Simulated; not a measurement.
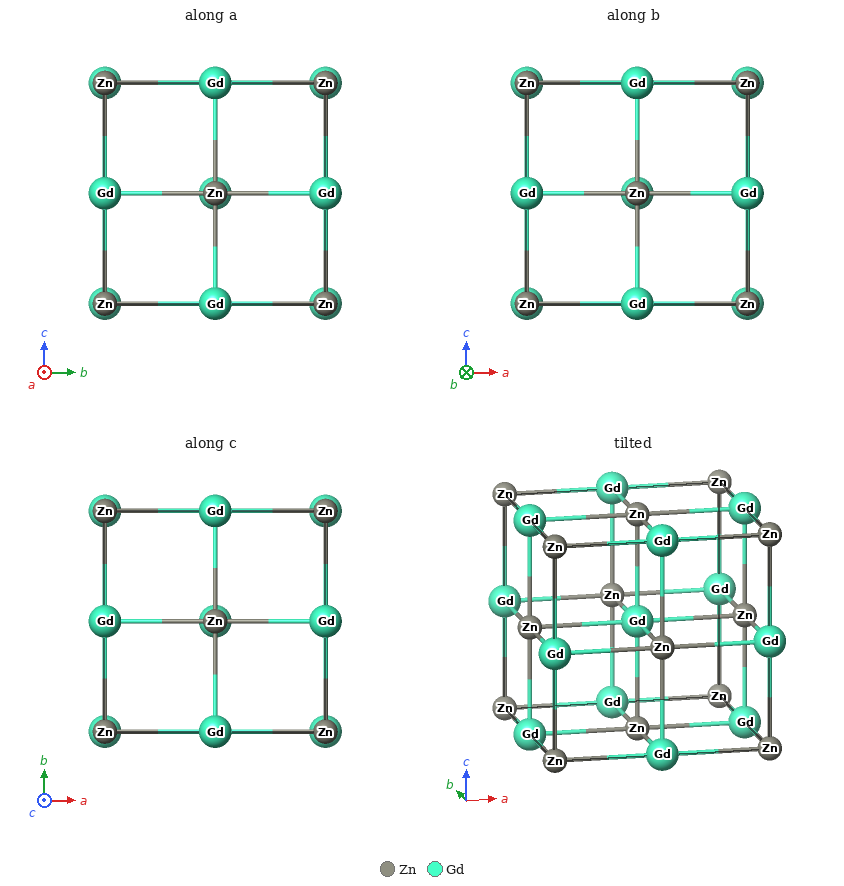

Crystal structure, ball-and-stick style, seen along the a axis, along the b axis, along the c axis and slightly off an axis. The wireframe shows the conventional unit cell.

Lattice parameters: a = 5.4316 Å, b = 5.4316 Å, c = 5.4316 Å, α = 90.000°, β = 90.000°, γ = 90.000°.

Q: Turn the picture into a CIF with its space group and independent sites.

A:
```cif
data_structure
_symmetry_space_group_name_H-M 'F m -3 m'
_symmetry_Int_Tables_number 225
_cell_length_a 5.4316
_cell_length_b 5.4316
_cell_length_c 5.4316
_cell_angle_alpha 90.000
_cell_angle_beta 90.000
_cell_angle_gamma 90.000
_cell_volume 160.24
loop_
_atom_site_label
_atom_site_type_symbol
_atom_site_symmetry_multiplicity
_atom_site_Wyckoff_symbol
_atom_site_fract_x
_atom_site_fract_y
_atom_site_fract_z
_atom_site_occupancy
Zn1 Zn 4 a 0.0000 0.0000 0.0000 1
Gd1 Gd 4 b 0.5000 0.0000 0.0000 1
```

About the cell: it is a generated cell, made by putting these elements into a known structure type (the compound may or may not exist in this form), and it is unrelaxed. A calculation with the program used it as input.

At this level of theory the cell isn't at rest (compressed, at 26 GPa), so its distances can differ from those at equilibrium, the more so the softer the solid.

Timing: the run behind this (4 atoms in its input) needed 81 s of wall time on one thread (processor not recorded). The program was a development build.
